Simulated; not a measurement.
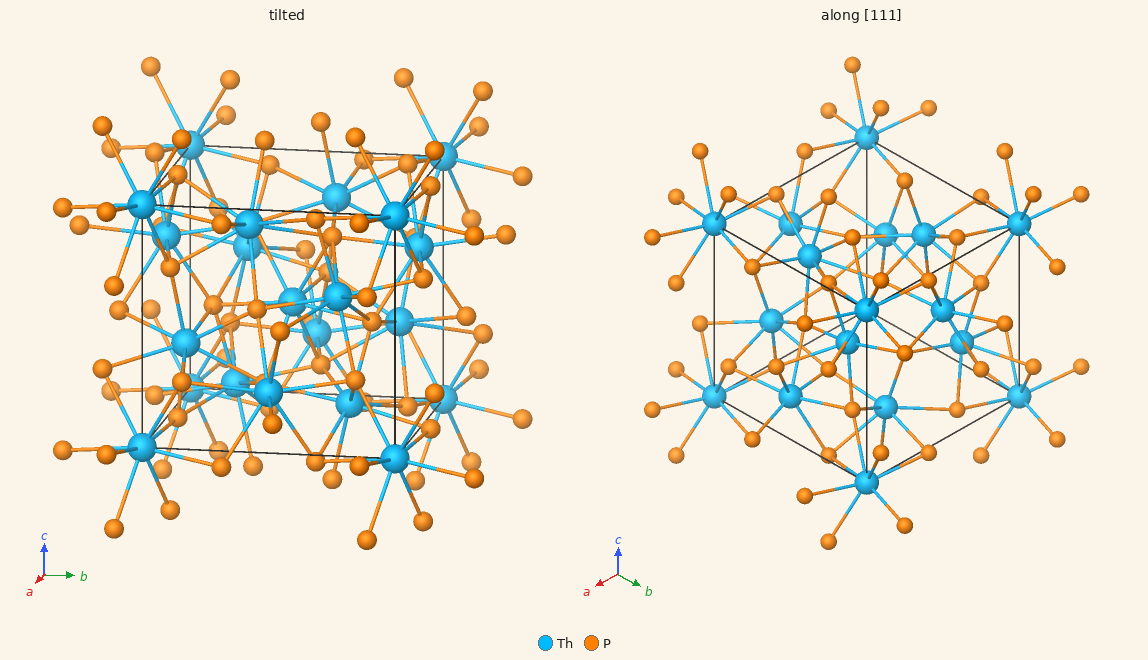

Ball-and-stick drawing of the structure, looking slightly off an axis and along [111]. The conventional unit cell is drawn as a box. Some atoms of the next cells are drawn as well.

Characterise what is shown.

The solid is Th$_{3}$P$_{4}$. Space group: I-42d (No. 122). Lattice: body-centred tetragonal. Counting shared atoms by their share gives 12 Th, 16 P, or 28 atoms. Th is linked to eight P. About every P there are six Th in a distorted octahedral arrangement. The bonds build a three-dimensional framework.

Its origin is a structure as deposited in the Crystallography Open Database. The cell was then strained or its atoms displaced on purpose. It was run through an electronic-structure code as a DFT input.

At this level of theory the cell isn't at rest (compressed, at 6 GPa), so its distances can differ from those at equilibrium, the more so the softer the solid.

Time and hardware: the run behind this (14 atoms in its input) took 54 s (wall time) on one thread (processor not recorded). Launch command: `dft run input.yaml --threads 1 --pin off --max-ram 3072MiB --backend cpu --events-out ev --progress --plain --runs-dir out`. The program was a development build.
